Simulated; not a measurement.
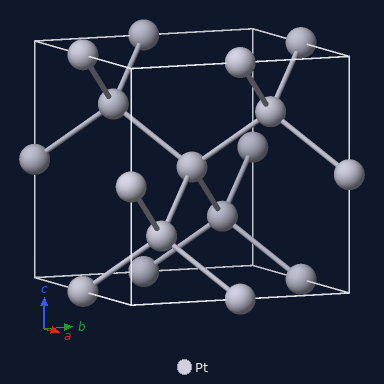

System: Pt, space group Fd-3m (No. 227). The picture shows the conventional cell.

The given structure:
```yaml
crystal:
  lattice:
    - [0.00000, 2.90755, 2.90755]
    - [2.90755, 0.00000, 2.90755]
    - [2.90755, 2.90755, 0.00000]
  atoms:
    - { symbol: Pt, position: [0.12500, 0.12500, 0.12500] }
    - { symbol: Pt, position: [0.87500, 0.87500, 0.87500] }
```

Input of one of the runs behind the figure:
```
crystal:
  lattice:
    - [0.0, 2.8682503327, 2.8682503327]
    - [2.8682503327, 0.0, 2.8682503327]
    - [2.8682503327, 2.8682503327, 0.0]
  atoms:
    - { symbol: Pt, position: [0.125, 0.125, 0.125] }
    - { symbol: Pt, position: [0.875, 0.875, 0.875] }
hamiltonian:
  xc: revpbe
  pseudopotentials:
    kind: paw
    paw:
      Pt: "pseudopotentials/Pt.paw"
basis:
  ecutwfc: 420
  fft_grid_basis: typed
kpoints:
  mp_grid: { grid: [11, 11, 11], shift: [0, 0, 0] }
magnetization:
  spin_polarized: false
scf:
  occupations: { method: fermi_dirac, width: 0.1 }
  lower_state_search: "off"
output:
  stress: true
```

Calculation: plane-wave DFT, scalar-relativistic PAW made under PBE with cores redone for the functional, no dispersion; the given relaxed cell is scaled uniformly, energy at zero smearing counts from the unscaled cell, pressure at the given Fermi-Dirac smearing is positive in compression. Level: revPBE, no spin polarisation.

wave cutoff 420 eV; smearing width 0.1 eV; k mesh 11×11×11.

V(given) is 24.58 Å³/atom.

Predict the energy change per atom against V/V(given). The V/V(given) takes the values 0.88, 0.92, 0.96, 1.00, 1.04, 1.08, 1.12.

A third-order Birch–Murnaghan fit gives V0 = 24.52 Å³/atom, B0 = 105 GPa and B′ = 5.5. The energy change per atom is 146 meV at V/V(given) 0.88 and 94 meV at 1.12; the lowest computed point is at V/V(given) 1.00 (0 meV), in a single well.

```csv
V/V(given),energy change per atom (meV)
0.88,146
0.92,58
0.96,12
1.00,0
1.04,13
1.08,46
1.12,94
```

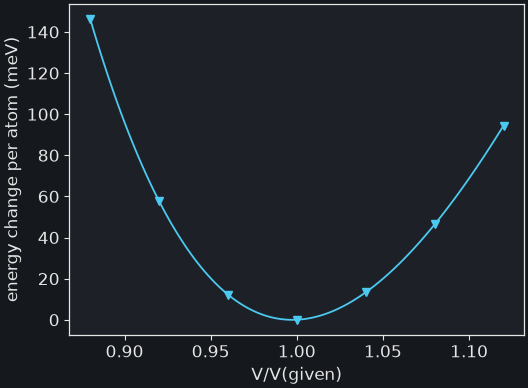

Cost: 7 timed runs behind this (revPBE equation of state; inputs of 2 atoms) needed 1.4 to 2.1 s of wall time each (median 1.5 s), on 2 threads of Arm Neoverse V1. The hosts were shared with other jobs. The program was a development build.
